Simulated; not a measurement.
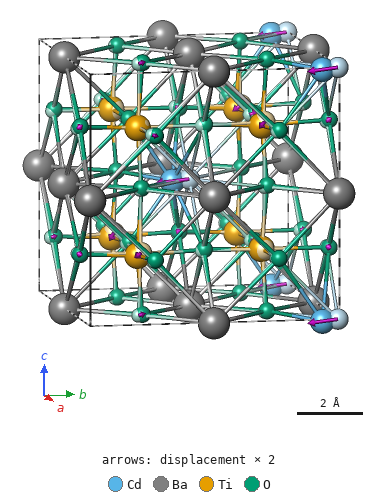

A relaxation of a defect cell of composition Cd$_{2}$Ba$_{6}$Ti$_{8}$O$_{24}$. The starting structure is drawn faded, the final one solid; purple arrows show the displacements, 2 times their true length.

A ball-and-stick model of the cell of the calculation (origin shifted), seen slightly off an axis.

Level of theory: DFT, PBEsol, PAW, plane waves.

Input
```yaml
crystal:
  lattice:
    - [7.940420, 0.000000, 0.000000]
    - [0.000000, 7.940420, 0.000000]
    - [0.000000, 0.000000, 7.940420]
  atoms:
    - { symbol: Cd, position: [0.000054, 0.994107, 0.999692] }
    - { symbol: Cd, position: [0.502153, 0.499979, 0.500617] }
    - { symbol: Ba, position: [0.999450, 0.999222, 0.497110] }
    - { symbol: Ba, position: [0.002187, 0.500774, 0.001817] }
    - { symbol: Ba, position: [0.998620, 0.498939, 0.494408] }
    - { symbol: Ba, position: [0.498575, 0.000771, 0.998444] }
    - { symbol: Ba, position: [0.501093, 0.005117, 0.498335] }
    - { symbol: Ba, position: [0.504358, 0.502226, 0.999104] }
    - { symbol: Ti, position: [0.248735, 0.247718, 0.256716] }
    - { symbol: Ti, position: [0.247716, 0.247502, 0.749578] }
    - { symbol: Ti, position: [0.251978, 0.748624, 0.248794] }
    - { symbol: Ti, position: [0.248936, 0.757242, 0.750538] }
    - { symbol: Ti, position: [0.759888, 0.252363, 0.249424] }
    - { symbol: Ti, position: [0.750502, 0.246833, 0.749154] }
    - { symbol: Ti, position: [0.751283, 0.744835, 0.249781] }
    - { symbol: Ti, position: [0.746934, 0.750388, 0.754127] }
    - { symbol: O, position: [0.253900, 0.252514, 0.001846] }
    - { symbol: O, position: [0.251870, 0.255899, 0.502202] }
    - { symbol: O, position: [0.249551, 0.752251, 0.003709] }
    - { symbol: O, position: [0.245197, 0.751267, 0.499389] }
    - { symbol: O, position: [0.749428, 0.244873, 0.000785] }
    - { symbol: O, position: [0.749454, 0.252782, 0.500345] }
    - { symbol: O, position: [0.752726, 0.751132, 0.002239] }
    - { symbol: O, position: [0.753622, 0.750000, 0.497948] }
    - { symbol: O, position: [0.003126, 0.255729, 0.251067] }
    - { symbol: O, position: [0.001039, 0.247598, 0.753291] }
    - { symbol: O, position: [0.997339, 0.748950, 0.248301] }
    - { symbol: O, position: [0.004519, 0.749981, 0.753368] }
    - { symbol: O, position: [0.500512, 0.248973, 0.251004] }
    - { symbol: O, position: [0.498893, 0.254068, 0.752093] }
    - { symbol: O, position: [0.498674, 0.747430, 0.249297] }
    - { symbol: O, position: [0.497730, 0.743565, 0.749154] }
    - { symbol: O, position: [0.247923, 0.997236, 0.247782] }
    - { symbol: O, position: [0.252177, 0.001411, 0.749841] }
    - { symbol: O, position: [0.246597, 0.505399, 0.250662] }
    - { symbol: O, position: [0.249890, 0.495262, 0.751860] }
    - { symbol: O, position: [0.743298, 0.002320, 0.252815] }
    - { symbol: O, position: [0.750371, 0.000208, 0.750571] }
    - { symbol: O, position: [0.747540, 0.499751, 0.250785] }
    - { symbol: O, position: [0.753250, 0.499086, 0.749323] }
  symmetry: { detect: false }
kpoints:
  mp_grid: { grid: [1, 1, 1], shift: [0.25, 0.25, 0.25] }
hamiltonian:
  xc: pbesol
scf:
  occupations: { method: fermi_dirac, width: 0.01 }
relax:
  f_tol: 0.03
  max_steps: 80
  escape_saddle: false
  adjacent_minimum: "off"
output:
  forces: true
  eigenvalues: true
  populations: true
```

Launched with:
```bash
dft run in.yaml --threads 8 --pin off --max-ram 13300MiB --runs-dir r --events-out ev --progress --plain
```

Atoms of which element are displaced furthest, and by how much?

Cadmium: up to 0.54 Å, against 0.16 Å for titanium.

Describe the change and its energy.

The largest move is that of Cd2, 0.54 Å roughly along −b. Largest moves by element: Cd 0.54 Å, Ti 0.16 Å, O 0.15 Å, Ba 0.07 Å. The cell doesn't change. Some distances before and after: Cd2–O32 2.763 → 3.337 Å, Cd2–O24 2.816 → 3.339 Å, Cd2–O29 2.811 → 2.325 Å, Cd2–Ba7 3.929 → 3.465 Å. Bond angles that change, for instance: O25–Ti13–O29 179.3° → 168.1°, Ti9–O29–Ti13 178.9° → 168.5°, O29–Ti13–O37 85.5° → 95.5°. Over 9 accepted moves (11 points after the start) the energy falls by 1.004 eV per cell of the calculation. The largest force component goes from 1.3 to 0.022 eV/Å. The line search rejected the trial step at point 6 of the run, counted from 0. 1 step only repeated the SCF at the same geometry. Cost: 33 s on 8 threads of Intel(R) Xeon(R) Platinum 8488C, peak memory 1.1 GiB.

Limits of the set-up: the periodic images lie only 7.9 Å apart, so the values are limited by the cell's size.
